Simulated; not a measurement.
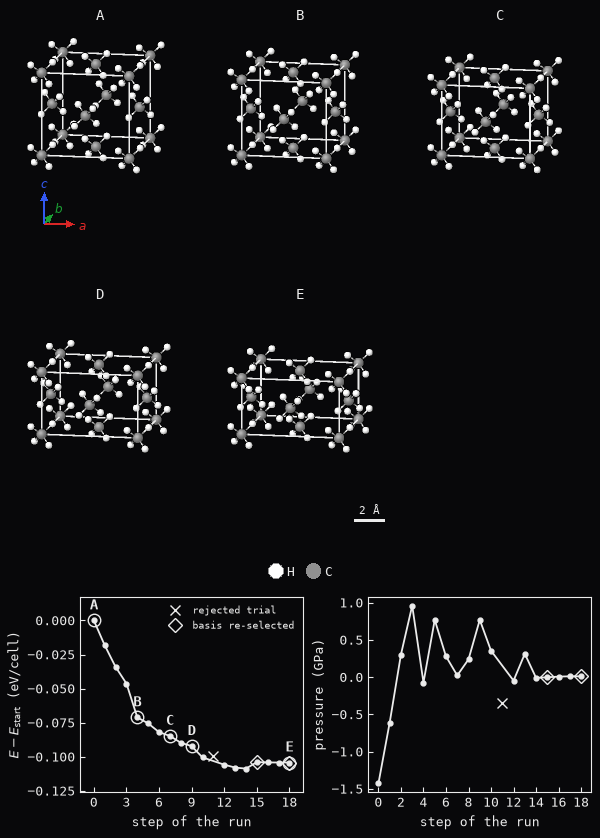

Frames of a relaxation of solid H4C (built on the Sn4Ir-68 type type), marked on the history of the run. A ball-and-stick model of the conventional cell (2 times the calculation's cell), seen slightly off an axis. Lengths and directions refer to the drawn axes.

Level of theory: DFT, r2SCAN+rVV10, plane waves, PAW.

Input file:
```yaml
crystal:
  lattice:
    - [3.0379702365, -3.6693416064, 0.0]
    - [3.0379702365, 3.6693416064, 0.0]
    - [0.0, 0.0, 5.7264080674]
  atoms:
    - { symbol: H, position: [0.3093827784, 0.4818999033, 0.6108136582] }
    - { symbol: H, position: [0.5181000967, 0.6906172216, 0.3891863418] }
    - { symbol: H, position: [0.8093827784, 0.9818999033, 0.8891863418] }
    - { symbol: H, position: [0.0181000967, 0.1906172216, 0.1108136582] }
    - { symbol: H, position: [0.1906172216, 0.0181000967, 0.8891863418] }
    - { symbol: H, position: [0.9818999033, 0.8093827784, 0.1108136582] }
    - { symbol: H, position: [0.6906172216, 0.5181000967, 0.6108136582] }
    - { symbol: H, position: [0.4818999033, 0.3093827784, 0.3891863418] }
    - { symbol: C, position: [0.5, 0.5, 0.5] }
    - { symbol: C, position: [0.0, 0.0, 0.0] }
kpoints:
  mp_grid: { grid: [6, 6, 4] }
hamiltonian:
  xc: r2scan
  dispersion: rvv10
scf:
  occupations: { method: fermi_dirac, width: 0.03 }
relax:
  f_tol: 0.01
  cell: {}
  max_steps: 120
```

Launched with:
```bash
dft run input.yaml --threads 4 --pin off --max-ram 4608MiB --backend cpu --events-out ev --progress --plain --runs-dir out
```

Describe the path.

Answer. The largest moves relative to the cell, 0.22 Å, are those of 8 atoms (H1, H2, H3, H4 and others). H3 goes roughly along [1 0 −3]. C stays in place. Cell: a 6.076 → 6.763 Å (+11.3 %), b 7.339 → 6.764 Å (−7.8 %), c 5.726 → 3.894 Å (−32.0 %). Volume −30.2 %. Among the contacts that change: H1–C9 1.098 → 1.089 Å. The space group (tolerance 0.01 Å) goes from Ccce (No. 68) to P4_2/nmc (No. 137). The energy falls by 0.104 eV per cell of the calculation in 15 accepted moves (18 points after the start). The largest force component goes from 0.18 to 0.001 eV/Å. Pressure: −1.43 GPa at the start and 0.01 GPa at the end. The line search rejected the trial step at point 11 of the run, counted from 0. At 2 points the geometry stayed and the basis and grid were re-selected for the new cell (energy shift of 4.8 meV per cell of the calculation at most each time). Energy changes below include the shifts from bases selected anew. From step 0 to 4: H atoms move most (0.09 Å), volume −22.0 %, energy −71.1 meV per cell of the calculation. From step 4 to 7: H atoms move most (0.06 Å), volume −6.6 %, energy −13.6 meV per cell of the calculation. From step 7 to 9: H atoms move most (0.09 Å), volume +0.6 %, energy −7.5 meV per cell of the calculation. From step 9 to 18: H atoms move most (0.07 Å), volume −4.8 %, energy −12.0 meV per cell of the calculation.

| step | E − E(0), meV/atom | largest force component, eV/Å | pressure, GPa | volume, Å³/atom | note |
| --- | --- | --- | --- | --- | --- |
| 0 | 0.00 | 0.1804 | -1.43 | 12.767 |  |
| 1 | -1.83 | 0.0499 | -0.61 | 12.418 |  |
| 2 | -3.41 | 0.0848 | 0.30 | 11.597 |  |
| 3 | -4.63 | 0.1589 | 0.96 | 10.676 |  |
| 4 | -7.11 | 0.0127 | -0.07 | 9.953 |  |
| 5 | -7.55 | 0.0938 | 0.77 | 9.006 |  |
| 6 | -8.19 | 0.0313 | 0.28 | 9.206 |  |
| 7 | -8.47 | 0.0022 | 0.02 | 9.298 |  |
| 8 | -8.97 | 0.0501 | 0.24 | 9.325 |  |
| 9 | -9.22 | 0.1340 | 0.77 | 9.354 |  |
| 10 | -10.05 | 0.0970 | 0.36 | 9.071 |  |
| 11 | -9.96 | 0.0881 | -0.35 | 9.141 | rejected |
| 12 | -10.58 | 0.0114 | -0.05 | 9.025 |  |
| 13 | -10.79 | 0.0491 | 0.31 | 8.924 |  |
| 14 | -10.87 | 0.0018 | -0.01 | 8.906 |  |
| 15 | -10.39 | 0.0011 | 0.00 | 8.906 | same geometry, new basis |
| 16 | -10.42 | 0.0009 | 0.01 | 8.904 |  |
| 17 | -10.42 | 0.0010 | 0.01 | 8.907 |  |
| 18 | -10.42 | 0.0010 | 0.01 | 8.907 | same geometry, new basis |

Cost: the r2SCAN+rVV10 relaxation behind this (10 atoms in its input) took 87 s (wall time) on 4 threads of Arm Neoverse V1, with a peak memory of 0.8 GiB. The host was shared with other jobs. The program was a development build.
